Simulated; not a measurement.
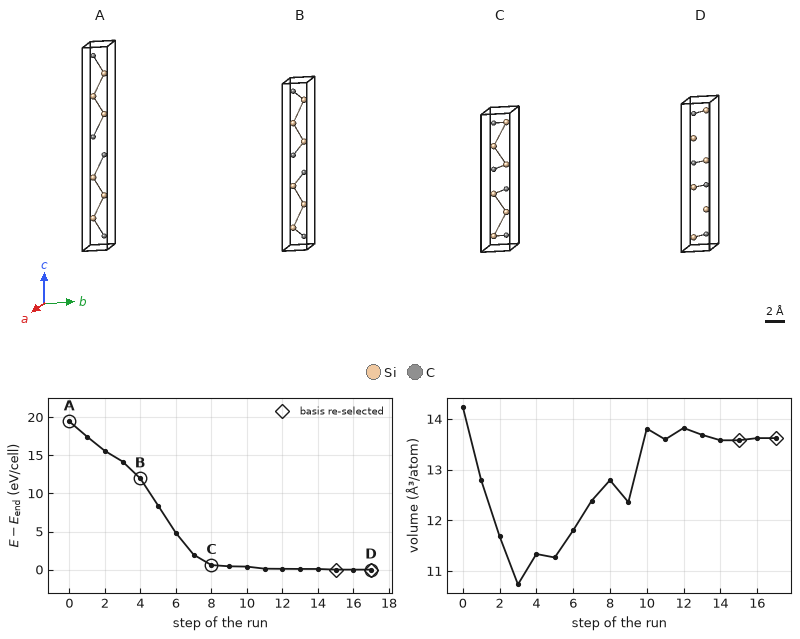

Frames of a relaxation of a crystal of Si$_{3}$C$_{2}$ (a generated structure, set up in P6_3/mmc) (coarse preliminary run), marked on the history of the run. Style: ball-and-stick. Shown: the cell of the calculation, slightly off an axis.

All numbers below come from an electronic-structure code, DFT PBE, scalar-relativistic, plane waves, PAW. Settings: plane-wave cutoff 420 eV; k-point mesh 6 × 6 × 1; occupations gaussian; smearing width 0.1 eV; no spin polarisation; cell and atoms relaxed; force threshold 0.04 eV/Å; at most 70 steps.

### What happens along the run?

The largest moves relative to the cell, 1.13 Å, are those of Si atoms. By element the largest moves are Si 1.13 Å, C 0.55 Å. Cell: a = b 2.704 → 3.099 Å (+14.6 %), c 22.494 → 16.382 Å (−27.2 %). Volume −4.4 %. Among the contacts that change: C–Si 2.738 → 1.790 Å, Si–Si 2.738 → 3.299 Å, Si–Si 2.704 → 3.099 Å. The space group stays P6_3/mmc (No. 194). Over 15 accepted moves (17 points after the start) the energy falls by 19.440 eV per cell of the calculation. Largest force component: 1.3 eV/Å at the start, 0.0031 eV/Å at the end. The pressure goes from −12.91 to 0.01 GPa. At 2 points the geometry stayed and the basis and grid were re-selected for the new cell (energy shift of 84.3 meV per cell of the calculation at most each time). Cost: 58 s on 1 thread of Intel(R) Xeon(R) Processor @ 2.70GHz, with other jobs on the host, peak memory 0.42 GiB. Energy changes below include the shifts from bases selected anew. From step 0 to 4: Si atoms move most (0.46 Å), volume −20.4 %, energy −7.481 eV per cell of the calculation. From step 4 to 8: Si atoms move most (0.44 Å), volume +12.8 %, energy −11.362 eV per cell of the calculation. From step 8 to 17: Si atoms move most (0.25 Å), volume +6.5 %, energy −0.598 eV per cell of the calculation.

Limits of the set-up: the k-point mesh may be coarse for a cell with partly filled bands.
